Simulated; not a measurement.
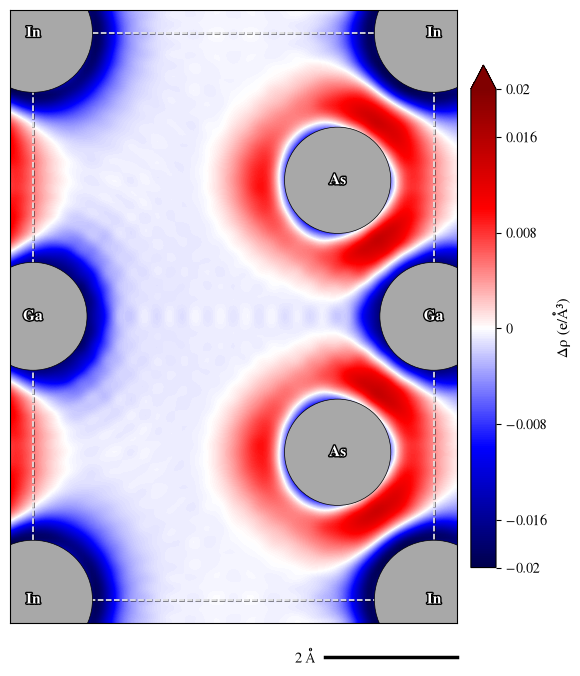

In3GaAs4. Difference of the valence pseudo-densities of two functionals at the same geometry, on the (110) plane of the calculation cell: r2SCAN less LDA.

Space group P-43m; a structure generated by program, which may or may not match a known phase.

Both computed with an electronic-structure code (plane waves, PAW), on the same k-point mesh. Grey discs cover the atomic cores.

```
In Ga As
1.0
     6.07736    0.00000    0.00000
     0.00000    6.07736    0.00000
     0.00000    0.00000    6.07736
In Ga As
3 1 4
Direct
  0.50000 0.00000 0.00000
  0.00000 0.00000 0.50000
  0.00000 0.50000 0.00000
  0.50000 0.50000 0.50000
  0.26006 0.73994 0.26006
  0.26006 0.26006 0.73994
  0.73994 0.73994 0.73994
  0.73994 0.26006 0.26006
```

> What does the difference map show?

Against LDA, r2SCAN gives less density around In (−0.016 e/Å³ on average at 1.1 Å from the nucleus), less density around Ga (−0.011 e/Å³ on average at 1.0 Å from the nucleus), more density around As (+0.005 e/Å³ on average at 1.0 Å from the nucleus) and a change of +0.013 e/Å³ at the midpoint of Ga–As and +0.008 e/Å³ at the midpoint of In–As.

Wall times with 8 atoms in the input: LDA single point, 1.9 min; r2SCAN single point, 2.8 min. They ran on 4 threads of Arm Neoverse N1. Launch command: `dft run input.yaml --threads 4 --pin off --max-ram 8192MiB --backend cpu --events-out ev --progress --plain --runs-dir out`. This isn't a like-for-like benchmark. The hosts were shared with other jobs. The program was a development build.
